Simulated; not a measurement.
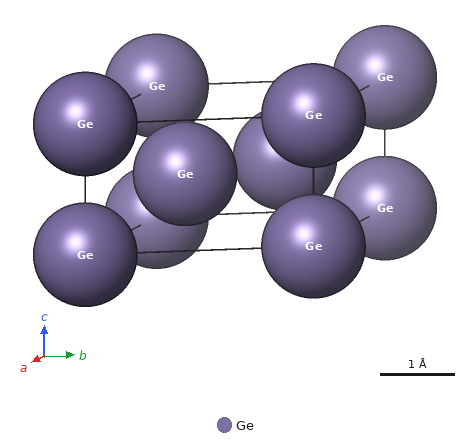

The structure as given in the input (spheres-only view of the cell of the calculation, seen slightly off an axis).

Ge: single-point calculation

The run: single-point calculation of Ge (3 atoms in the cell). Method and program: DFT, PBE, all-electron LAPW, no spin polarisation.

Some settings of this run were made unusual or wrong on purpose.

### Output
```
Ge: projections on atomic orbitals take those of the free atom 1s2 2s2 2p6 3s2 3p6 3d10 4s2 4p2, of charge +0.00 (hamiltonian.pseudopotentials.projection_atoms)
LAPW: plane waves up to 13.219 Å⁻¹, error target 1.0e-3 eV per atom; small_component_spin mean_spin; Ge in spheres of 0.899 Å, 22 of its electrons in bands, Dirac shells [] (how accurate: hamiltonian.pseudopotentials.lapw.basis_error, Limitations)
Engine: dft, aarch64-unknown-linux-gnu
Pseudopotentials: kind: all_electron
Pseudopotential: Ge, LAPW, valence charge 22, lapw/all_electron/scalar/gaussian/Ge, Koelling and Harmon's equation, gaussian nucleus
Functional definition: PBE
  parameter kappa = 0.804
  parameter beta = 0.06672455060314922
  exchange = pbe_x(kappa = kappa, mu = beta*pi^2/3)
  correlation = pbe_c(beta = beta)
Crystal: 3 atoms, lattice volume = 15.602 Å³
Basis set: ecut = 665.7860265369006 eV, 595 PW (Γ), exchange–correlation at level 2
Bands: 40, of which v1, the nominal top of the filled ones, is band 33 counted from 1 (32 counted from 0)
Symmetry: 24 space group operations
Space group: P6/mmm (ITA 191), of the structure as read, at distance tolerance 2.5e-5 Å
k-points: 60 of 640
Non-local potential: Ge, projectors of the file, none
Initial density: superposition of atomic densities (chi_scale 0.1, normalization cell)
Initial wavefunctions: plane waves of lowest kinetic energy (no species holds an atomic orbital)
Functional: x = pbe(κ = 0.804, μ = 0.2195149727645171), c = pbe(β = 0.06672455060314922)
iter 1 solved again at ethr=3.62e-4 eV; its pass at ethr=1.00e-1 eV (dr2=2.39e-1 eV) is discarded
SCF iter   1: F=—  HF=-171282.623800 eV  |F-HF|=—  |Δ(HF+E_count)|=         —  Δρ=7.26e-2  dr2=2.39e-1  ethr=3.62e-4  ⟨swp⟩=3.0  Hψ=15528  notcnv=0
preconditioner: auto → none  [insulator: Δε(μ)=0.209 eV  Ē_g=35.210 eV  σ=0.080 eV  W_gap=0.56  n_scr=6 (ndim 8)  ℏωp=60.9 eV  f_vac=0.000  D(μ)=0.64/eV (n_scr^D=6)  ε∞_Penn≈4.0]
SCF iter   2: F=—  HF=-171282.064367 eV  |F-HF|=—  |Δ(HF+E_count)|=   5.59e-1  Δρ=2.63e-2  dr2=2.89e-2  ethr=3.62e-4  ⟨swp⟩=2.1  Hψ=6910  notcnv=0
SCF iter   3: F=—  HF=-171281.996942 eV  |F-HF|=—  |Δ(HF+E_count)|=   6.74e-2  Δρ=1.32e-2  dr2=6.94e-3  ethr=4.37e-5  ⟨swp⟩=2.0  Hψ=6507  notcnv=0
iter 4 solved again at ethr=1.26e-7 eV; its pass at ethr=1.05e-5 eV (dr2=8.34e-5 eV) is discarded
SCF iter   4: F=—  HF=-171281.986840 eV  |F-HF|=—  |Δ(HF+E_count)|=   1.01e-2  Δρ=1.24e-3  dr2=8.37e-5  ethr=1.26e-7  ⟨swp⟩=2.2  Hψ=11438  notcnv=0
SCF iter   5: F=—  HF=-171281.986871 eV  |F-HF|=—  |Δ(HF+E_count)|=   3.07e-5  Δρ=4.33e-4  dr2=3.77e-5  ethr=1.26e-7  ⟨swp⟩=3.0  Hψ=6664  notcnv=0
SCF iter   6: F=—  HF=-171281.986824 eV  |F-HF|=—  |Δ(HF+E_count)|=   4.66e-5  Δρ=6.81e-5  dr2=2.43e-7  ethr=5.71e-8  ⟨swp⟩=2.9  Hψ=6611  notcnv=0
SCF iter   7: F=-171281.986824 eV  HF=-171281.986824 eV  |F-HF|=0.00e0  |Δ(HF+E_count)|=   9.89e-8  Δρ=1.46e-5  dr2=9.97e-9  ethr=3.68e-10  ⟨swp⟩=2.5  Hψ=6554  notcnv=0
SCF 1 converged in 7 iterations: F = -171281.986824 eV  dr2 = 9.97e-9
```

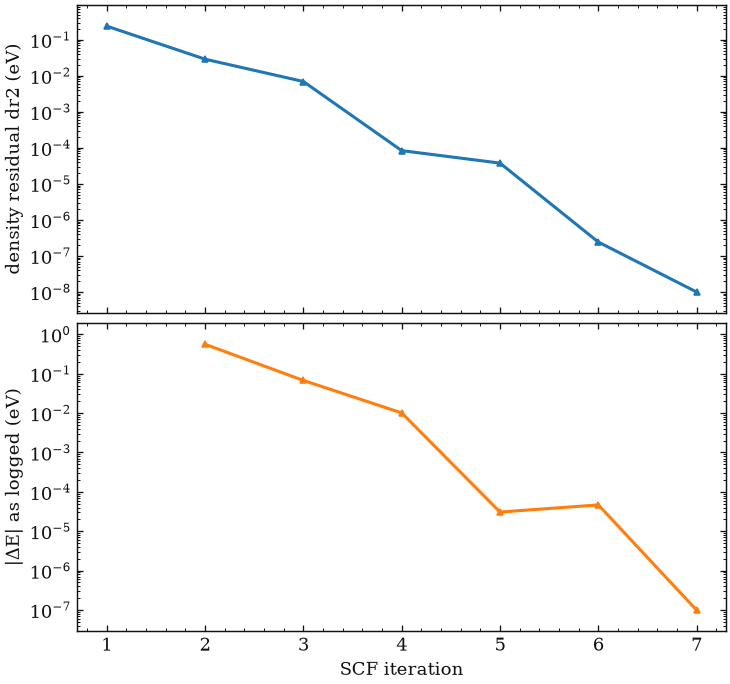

Convergence of the self-consistent field: density residual dr2 and size of the energy change against the SCF iteration. The residual falls at every step.

```
SCF converged after 7 iterations
Free energy (F): -171281.986824 eV
Harris-Foulkes:  -171281.986824 eV  (|F-HF|=0.00e0)
Internal energy: -171281.972582 eV  (E = F + TS)
E sigma→0 (E₀):  -171281.979703 eV
Entropy (-TS):   -0.014242 eV (-4.747 meV/atom)
Fermi energy:    54.970090 eV
--- Per-component energies (eV) ---
  E_band       = -565.157531
  E_kinetic    = 175355.803803
  E_xc         = -6576.654832
  E_electrostatic = -340061.121554  (all electrons and nuclei)
  E_smearing   = -0.014242  (= −TS)
  E_closure    = 0.000000  (closes the sum)
  E_atoms      = -171335.399752  (free atoms, spherical and without spin; not in F)
  Σ components = -171281.986824   (vs F -171281.986824, Δ=0.00e0)
  Basis errors (estimates in eV, not in F): energy 3.0e-4 per atom: plane waves 2.7e-4 (1.4e-4 summed), levels above the bands 1.7e-82, relativity 3.5e-8, radial functions 3.0e-5, core shells 4.6e-8; eigenvalues (radial functions only) 1.6e-6; not estimated: angular momenta, meshes, grids; target (lapw.basis_error) 1.0e-3; muffin-tin radii Ge 0.899 Å
--- Forces (eV/Å), atoms counted from 1 ---
  atom   1  Ge    -0.00000000     0.00000000     0.00000000
  atom   2  Ge     0.00000000     0.00000000    -0.00000000
  atom   3  Ge    -0.00000000    -0.00000000     0.00000000
  max |Σ_I F_I| component: 1.88e-29 eV/Å
--- Stress (GPa, compression-positive) ---
     1597.493945       0.000000      -0.000000
        0.000000    1597.493945       0.000000
       -0.000000       0.000000    1772.973382
  P = ⅓ Tr σ = 1655.9871 GPa (16559.871 kbar)
--- Band table (eV; the first three rows and the last of 60) ---
  k-point 0: bands = ["-114.4564", "-114.3207", "-114.0207", "-61.7964", "-61.7964", "-61.4719", "-61.4719", "-61.2991", "-61.2206", "-61.1022", "-61.1022", "-61.0512", "20.9207", "21.5711", "22.4389", "22.6166", "23.2675", "23.2675", "23.4108", "23.4108", "24.0270", "24.0270", "24.7304", "24.7304", "24.9134", "24.9134", "25.9886", "25.9886", "42.8783", "42.8783", "42.9625", "42.9625", "48.4199", "48.5866", "66.5930", "74.5274", "74.6870", "78.0749", "78.0749", "81.9946"]
  k-point 1: bands = ["-114.4459", "-114.3110", "-114.0112", "-61.7895", "-61.7895", "-61.4615", "-61.4615", "-61.3622", "-61.2817", "-61.1158", "-61.1003", "-61.1003", "21.1993", "22.1229", "22.8076", "22.8807", "23.1907", "23.1907", "23.2763", "23.2763", "23.7862", "23.7862", "24.8293", "24.8293", "24.8999", "24.8999", "25.8769", "25.8769", "43.4555", "43.4555", "43.4985", "43.4985", "48.5652", "48.7805", "61.8119", "75.1406", "75.9379", "75.9379", "76.9873", "76.9873"]
  k-point 2: bands = ["-114.4184", "-114.2857", "-113.9860", "-61.7711", "-61.7711", "-61.5265", "-61.4407", "-61.4337", "-61.4337", "-61.2842", "-61.0961", "-61.0961", "21.8953", "22.7329", "22.7329", "22.9030", "22.9030", "23.1993", "23.6428", "23.6428", "23.7996", "24.1912", "24.5785", "24.5785", "25.1411", "25.1411", "25.6758", "25.6758", "45.0197", "45.0197", "45.0938", "45.0938", "48.6332", "49.3535", "55.6229", "70.5437", "70.5437", "70.6153", "70.6153", "76.4971"]
  k-point 59: bands = ["-114.2915", "-114.2740", "-113.9200", "-61.9190", "-61.9005", "-61.8554", "-61.6384", "-61.5608", "-61.5071", "-61.3158", "-61.0846", "-61.0797", "21.2500", "22.3192", "22.3490", "22.4839", "22.7702", "22.7724", "23.4773", "23.8546", "24.0279", "24.6016", "24.9062", "25.7272", "26.2203", "26.2767", "26.2956", "38.2148", "39.4627", "41.4827", "44.4507", "45.5890", "47.1469", "58.4634", "58.7778", "62.5750", "63.9075", "64.0180", "64.6838", "75.9202"]
--- Löwdin populations: 3 sites ---
  site symbol       q [e]
     0     Ge     31.9286
     1     Ge     31.8936
     2     Ge     31.8936
  spilling = 0.002960 (of n_electrons = 96.000000)
```

### File populations.tsv
```
# site	symbol	l	j	q
# orbitals = lowdin
# n_electrons = 96.000000
# spilling = 0.002960
# projection_atom_Ge: 1s2 2s2 2p6 3s2 3p6 3d10 4s2 4p2
0	Ge	0_1S	-	1.999947
0	Ge	0_2S	-	1.997417
0	Ge	0_3S	-	1.948964
0	Ge	0_4S	-	1.191558
0	Ge	1_2P	-	5.999895
0	Ge	1_3P	-	5.972448
0	Ge	1_4P	-	2.851638
0	Ge	2_3D	-	9.966748
1	Ge	0_1S	-	1.999934
1	Ge	0_2S	-	1.996772
1	Ge	0_3S	-	1.935558
1	Ge	0_4S	-	1.069799
1	Ge	1_2P	-	5.999877
1	Ge	1_3P	-	5.967833
1	Ge	1_4P	-	2.963645
1	Ge	2_3D	-	9.960195
2	Ge	0_1S	-	1.999934
2	Ge	0_2S	-	1.996772
2	Ge	0_3S	-	1.935558
2	Ge	0_4S	-	1.069799
2	Ge	1_2P	-	5.999877
2	Ge	1_3P	-	5.967833
2	Ge	1_4P	-	2.963645
2	Ge	2_3D	-	9.960195
```

The run was set up as follows.

### The input
```yaml
crystal:
  lattice:
    - [3.16480647, 0.0, 0.0]
    - [-1.58240323, 2.7408028, 0.0]
    - [0.0, 0.0, 1.79864285]
  atoms:
    - { symbol: Ge, position: [0.0, 0.0, 0.0] }
    - { symbol: Ge, position: [0.3333333333, 0.6666666667, 0.5] }
    - { symbol: Ge, position: [0.6666666667, 0.3333333333, 0.5] }
kpoints:
  mp_grid: { grid: [8, 8, 10] }
scf:
  occupations: { method: fermi_dirac, width: 0.08 }
  max_iter: 75
hamiltonian:
  xc: pbe
  pseudopotentials: { kind: all_electron, lapw: { basis_error: 0.001 } }
output:
  forces: true
  stress: true
  eigenvalues: true
  populations: true
```

Run as:
```bash
dft run input.yaml --threads 1 --pin off --max-ram 3072MiB --backend cpu --events-out ev --progress --plain --runs-dir out
```

### Outcome

- outcome: converged
- space group (tolerance 0.01 Å): P6/mmm (191)
- electrons in bands: 66
- free energy: −171281.9868 eV
- Fermi energy: 54.970 eV
- pressure: 1655.99 GPa
- largest force (length of the vector): under 0.001 eV/Å
- hardware: 1 thread of Arm Neoverse V1, 24 GiB of memory available, shared host
- wall time: 37 s
- peak memory: 0.49 GiB

### Diagnosis

The input was spoiled on purpose: a lattice far too small (`crystal.lattice`). The atoms are squeezed together and the pressure is enormous. The program still converged; that alone doesn't make its numbers results for the intended system.
